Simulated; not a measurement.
# Two runs on KNbO3

System: KNbO3 (Pm-3m, 5 atoms in the cell).
Method of run A: DFT, r2SCAN, plane waves, PAW, no spin polarisation.

The structure was built on a prototype by a generator; it need not be a known phase. The geometry comes from this level: PBE. Text and figures count atoms from 1; the logs count them from 0 in places.

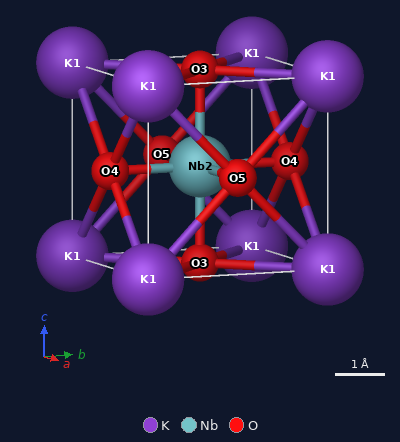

Fig. 1: The input geometry (ball-and-stick view of the cell of the calculation, seen slightly off an axis; atoms are numbered from 1 in the order of the input).

## The input, run A
```yaml
crystal:
  lattice:
    - [4.0263405187, 0.0, 0.0]
    - [0.0, 4.0263405187, 0.0]
    - [0.0, 0.0, 4.0263405187]
  atoms:
    - { symbol: K, position: [0.0, 0.0, 0.0] }
    - { symbol: Nb, position: [0.5, 0.5, 0.5] }
    - { symbol: O, position: [0.5, 0.5, 0.0] }
    - { symbol: O, position: [0.5, 0.0, 0.5] }
    - { symbol: O, position: [0.0, 0.5, 0.5] }
kpoints:
  mp_grid: { grid: [6, 6, 6] }
hamiltonian:
  xc: r2scan
scf:
  occupations: { method: fermi_dirac, width: 0.02 }
relax:
  f_tol: 0.005
  cell: {}
```

Command:
```bash
dft run input.yaml --threads 4 --pin off --max-ram 7372MiB --backend cpu --events-out ev --progress --plain --runs-dir out
```

Hardware: 4 threads of Intel Xeon (Granite Rapids), 128 GiB of memory available, shared host.

## Output, shortened to warnings, some set-up lines, iterations and results (run A)
```
Basis set: ecut = 500 eV, 1647 PW (Γ), exchange–correlation on 120×120×120 points (64 copies of the dense FFT grid, shifted against one another)
Symmetry: 48 space group operations
k-points: 20 of 216
Initial density: superposition of atomic densities (neutral atoms: chi_scale 0, normalization atom), corrected by the library's trained network
[...]
SCF iter   1: F=—  HF=-7817.874631 eV  |F-HF|=—  |Δ(HF+E_count)|=         —  Δρ=1.69e-2  dr2=2.69e-1  dr2_τ=2.63e-1  ethr=1.77e-3  ⟨swp⟩=6.3  Hψ=2296  notcnv=0
SCF iter   2: F=—  HF=-7817.880070 eV  |F-HF|=—  |Δ(HF+E_count)|=   5.44e-3  Δρ=8.00e-3  dr2=1.57e-2  dr2_τ=1.66e-2  ethr=6.72e-4  ⟨swp⟩=2.2  Hψ=984  notcnv=0  defer=20
SCF iter   3: F=—  HF=-7817.878270 eV  |F-HF|=—  |Δ(HF+E_count)|=   1.80e-3  Δρ=3.07e-3  dr2=3.70e-3  dr2_τ=3.29e-4  ethr=3.93e-5  ⟨swp⟩=2.0  Hψ=858  notcnv=0  defer=20
SCF iter   4: F=—  HF=-7817.877768 eV  |F-HF|=—  |Δ(HF+E_count)|=   5.03e-4  Δρ=1.01e-3  dr2=3.26e-4  dr2_τ=3.75e-5  ethr=9.24e-6  ⟨swp⟩=2.0  Hψ=736  notcnv=0  defer=20
SCF iter   5: F=—  HF=-7817.877782 eV  |F-HF|=—  |Δ(HF+E_count)|=   1.46e-5  Δρ=1.62e-4  dr2=1.65e-5  dr2_τ=1.19e-6  ethr=8.14e-7  ⟨swp⟩=2.0  Hψ=871  notcnv=0  defer=20
[... 21 lines ...]
SCF iter   4: F=—  HF=-7817.897136 eV  |F-HF|=—  |Δ(HF+E_count)|=   9.94e-9  Δρ=1.55e-6  dr2=1.00e-9  dr2_τ=1.31e-10  ethr=1.11e-10  ⟨swp⟩=2.1  Hψ=676  notcnv=0
SCF iter   5: F=—  HF=-7817.897136 eV  |F-HF|=—  |Δ(HF+E_count)|=  9.83e-10  Δρ=4.39e-7  dr2=6.53e-11  dr2_τ=1.32e-11  ethr=2.51e-12  ⟨swp⟩=3.0  Hψ=1067  notcnv=0
SCF iter   6: F=-7817.897136 eV  HF=-7817.897136 eV  |F-HF|=1.82e-12  |Δ(HF+E_count)|=  2.36e-11  Δρ=4.00e-8  dr2=6.91e-13  dr2_τ=2.31e-13  ethr=1.00e-12  ⟨swp⟩=4.0  Hψ=1576  …
SCF 4 converged in 6 iterations: F = -7817.897136 eV  dr2 = 6.91e-13
relax step   4: F+E_penalty+E_count = -7817.89713616 eV  Δ(F+E_penalty+E_count) = +7.134e-4 eV  max|allowed force component| = 3.545e-29 eV/Å  Δτ_max = 0.0000 Å  P = -0.031 …
basis re-selected at this cell: Δ(F+E_penalty+E_count) = +7.134e-4 eV, ΔP = +0.008 GPa vs the last step (what re-selecting the basis moved, of the pressure what is left beyond the Pulay correction that the steps carried, after the strain that the cell walked since its last selection, with what the …
SCF converged after 6 iterations
Free energy (F): -7817.897136 eV
Harris-Foulkes:  -7817.897136 eV  (|F-HF|=1.82e-12)
Internal energy: -7817.897136 eV  (E = F + TS)
E sigma→0 (E₀):  -7817.897136 eV
Fermi energy:    9.078216 eV
--- Per-component energies (eV) ---
  E_band       = -254.361548
  E_kinetic    = 1177.481987
  E_local      = -2368.000895  (includes V_loc(G=0)·N_el)
  E_nonlocal   = 267.291397
  E_hartree    = 803.122349
  E_xc         = -526.075373
  E_vxc        = -742.546350  (∫ρ·V_xc dr)
  E_paw        = -4355.650604  (= ΣΔE_a)
  E_vpaw       = -240.888064  (= ΣTr[D̂ρ^β])
  E_aug_tail   = 0.002914  (compensation charges beyond the density's cutoff)
  E_vtau       = 46.052764  (kinetic-family band-sum trace: ∫τ·v_τ [+ j·A + Jᵃ·Aᵃ] dr)
  E_ewald      = -2815.584473
  E_core_change = -0.484439  (= ΣΔE_core)
  E_smearing   = -0.000000  (= −TS)
  E_closure    = -0.000000  (closes the sum)
  Σ components = -7817.897136   (vs F -7817.897136, Δ=0.00e0)
--- Forces (eV/Å), atoms counted from 1 ---
  atom   1  K     -0.00000000    -0.00000000    -0.00000000
  atom   2  Nb    -0.00000000     0.00000000     0.00000000
  atom   3  O     -0.00000000     0.00000000    -0.00000000
  atom   4  O     -0.00000000     0.00000000    -0.00000000
  atom   5  O      0.00000000    -0.00000000    -0.00000000
  max |Σ_I F_I| component: 5.42e-29 eV/Å
--- Stress (GPa, compression-positive) ---
       -0.030872       0.000000       0.000000
        0.000000      -0.030872       0.000000
        0.000000       0.000000      -0.030872
  P = ⅓ Tr σ = -0.0309 GPa (-0.309 kbar)
--- Relaxed structure (3 steps of the walk, 3 accepted, 1 SCFs on fresh bases) ---
  F+E_penalty+E_count = -7817.89713616 eV   max|allowed force component| = 3.545e-29 eV/Å   (the final SCF, on the basis selected at the relaxed cell)
  cell:  # Å, volume = 63.8297 Å³
    - [3.9964490455079122, 1.3642003772742921e-34, 2.246918268451775e-34]
    - [8.024708101613497e-36, 3.9964490455079122, 0.0]
    - [3.5308715647099323e-34, 0.0, 3.9964490455079122]
  atoms:
[...]
```

The input of run B differs as follows (lines with − go, lines with + come):
```diff
-  xc: r2scan
+  xc: pbesol
```

What does this change do to the results?

The total energies belong to different methods, so their difference says nothing on which is more stable or more accurate. The volume per atom goes from 12.77 to 12.67 Å³. The functional changes from r2SCAN to PBEsol. The SCF takes 38 iterations over all geometry steps against 23. The default cutoff goes from 500 to 420 eV with the change.

## Output, shortened to warnings, some set-up lines, iterations and results (run B)
```
Basis set: ecut = 420 eV, 1309 PW (Γ), exchange–correlation on 54×54×54 points (8 copies of the dense FFT grid, shifted against one another)
Symmetry: 48 space group operations
k-points: 20 of 216
Initial density: superposition of atomic densities (neutral atoms: chi_scale 0, normalization atom), corrected by the library's trained network
[...]
SCF iter   1: F=—  HF=-7699.298558 eV  |F-HF|=—  |Δ(HF+E_count)|=         —  Δρ=1.63e-2  dr2=1.49e-1  ethr=1.77e-3  ⟨swp⟩=6.2  Hψ=2441  notcnv=0
SCF iter   2: F=—  HF=-7699.270631 eV  |F-HF|=—  |Δ(HF+E_count)|=   2.79e-2  Δρ=5.84e-3  dr2=2.28e-2  ethr=3.72e-4  ⟨swp⟩=2.0  Hψ=956  notcnv=0  defer=20
SCF iter   3: F=—  HF=-7699.266380 eV  |F-HF|=—  |Δ(HF+E_count)|=   4.25e-3  Δρ=1.62e-3  dr2=1.71e-3  ethr=5.69e-5  ⟨swp⟩=2.0  Hψ=739  notcnv=0  defer=20
SCF iter   4: F=—  HF=-7699.266098 eV  |F-HF|=—  |Δ(HF+E_count)|=   2.81e-4  Δρ=3.18e-4  dr2=5.94e-5  ethr=4.28e-6  ⟨swp⟩=2.0  Hψ=900  notcnv=0  defer=20
SCF iter   5: F=—  HF=-7699.266481 eV  |F-HF|=—  |Δ(HF+E_count)|=   3.83e-4  Δρ=6.97e-5  dr2=6.20e-6  ethr=1.48e-7  ⟨swp⟩=3.0  Hψ=962  notcnv=0  defer=20
[... 42 lines ...]
SCF iter   4: F=—  HF=-7699.299127 eV  |F-HF|=—  |Δ(HF+E_count)|=   4.60e-9  Δρ=1.30e-6  dr2=3.73e-10  ethr=1.74e-11  ⟨swp⟩=3.0  Hψ=957  notcnv=0
SCF iter   5: F=—  HF=-7699.299127 eV  |F-HF|=—  |Δ(HF+E_count)|=  2.50e-10  Δρ=8.06e-7  dr2=1.28e-10  ethr=1.00e-12  ⟨swp⟩=1.4  Hψ=523  notcnv=0
SCF iter   6: F=-7699.299127 eV  HF=-7699.299127 eV  |F-HF|=3.64e-12  |Δ(HF+E_count)|=  1.15e-10  Δρ=3.55e-8  dr2=7.92e-13  ethr=1.00e-12  ⟨swp⟩=4.0  Hψ=1603  notcnv=0
SCF 7 converged in 6 iterations: F = -7699.299127 eV  dr2 = 7.92e-13
relax step   7: F+E_penalty+E_count = -7699.29912659 eV  Δ(F+E_penalty+E_count) = +3.219e-4 eV  max|allowed force component| = 1.010e-29 eV/Å  Δτ_max = 0.0000 Å  P = -0.003 …
basis re-selected at this cell: Δ(F+E_penalty+E_count) = +3.219e-4 eV, ΔP = -0.003 GPa vs the last step (what re-selecting the basis moved, of the pressure what is left beyond the Pulay correction that the steps carried, after the strain that the cell walked since its last selection, with what the …
SCF converged after 6 iterations
Free energy (F): -7699.299127 eV
Harris-Foulkes:  -7699.299127 eV  (|F-HF|=3.64e-12)
Internal energy: -7699.299127 eV  (E = F + TS)
E sigma→0 (E₀):  -7699.299127 eV
Fermi energy:    9.199013 eV
--- Per-component energies (eV) ---
  E_band       = -218.731644
  E_kinetic    = 1173.518837
  E_local      = -2359.036847  (includes V_loc(G=0)·N_el)
  E_nonlocal   = 273.670207
  E_hartree    = 797.066206
  E_xc         = -527.849153
  E_vxc        = -658.390053  (∫ρ·V_xc dr)
  E_paw        = -4234.459971  (= ΣΔE_a)
  E_vpaw       = -242.633501  (= ΣTr[D̂ρ^β])
  E_aug_tail   = 0.007309  (compensation charges beyond the density's cutoff)
  E_ewald      = -2822.618173
  E_core_change = 0.402458  (= ΣΔE_core)
  E_smearing   = -0.000000  (= −TS)
  E_closure    = 0.000000  (closes the sum)
  Σ components = -7699.299127   (vs F -7699.299127, Δ=0.00e0)
--- Forces (eV/Å), atoms counted from 1 ---
  atom   1  K     -0.00000000    -0.00000000     0.00000000
  atom   2  Nb     0.00000000    -0.00000000    -0.00000000
  atom   3  O     -0.00000000     0.00000000    -0.00000000
  atom   4  O     -0.00000000    -0.00000000     0.00000000
  atom   5  O      0.00000000    -0.00000000     0.00000000
  max |Σ_I F_I| component: 6.97e-30 eV/Å
--- Stress (GPa, compression-positive) ---
       -0.003334      -0.000000       0.000000
       -0.000000      -0.003334       0.000000
        0.000000       0.000000      -0.003334
  P = ⅓ Tr σ = -0.0033 GPa (-0.033 kbar)
--- Relaxed structure (5 steps of the walk, 5 accepted, 2 SCFs on fresh bases) ---
  F+E_penalty+E_count = -7699.29912659 eV   max|allowed force component| = 1.010e-29 eV/Å   (the final SCF, on the basis selected at the relaxed cell)
  cell:  # Å, volume = 63.3537 Å³
    - [3.9864902692349635, 1.1716073828355684e-33, 5.135813185032629e-34]
    - [1.5567933717130154e-33, 3.9864902692349635, 6.419766481290786e-35]
    - [3.851859888774472e-34, 0.0, 3.9864902692349635]
  atoms:
[...]
```

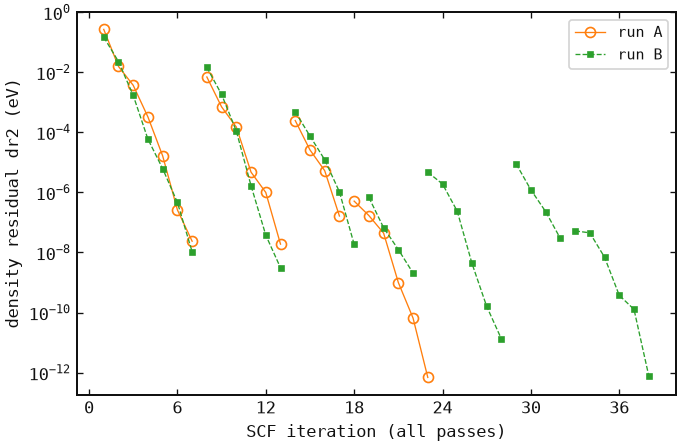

Fig. 2: Convergence of the two runs: density residual dr2 against the SCF iteration. A break in a curve parts two SCF passes. Run A takes 23 iterations in all, and run B takes 38.

## The two runs side by side

| quantity | run A | run B |
| --- | --- | --- |
| outcome | converged | converged |
| free energy per atom (eV) | −1563.5794 | −1539.8598 |
| pressure (GPa) | −0.03 | 0.00 |
| volume per atom (Å³) | 12.77 | 12.67 |
| largest force (eV/Å) | 0.000 | 0.000 |
| SCF iterations | 23 | 38 |
| irreducible k-points | 20 | 20 |
| wall time (shared host) | 3.7 s | 2.6 s |
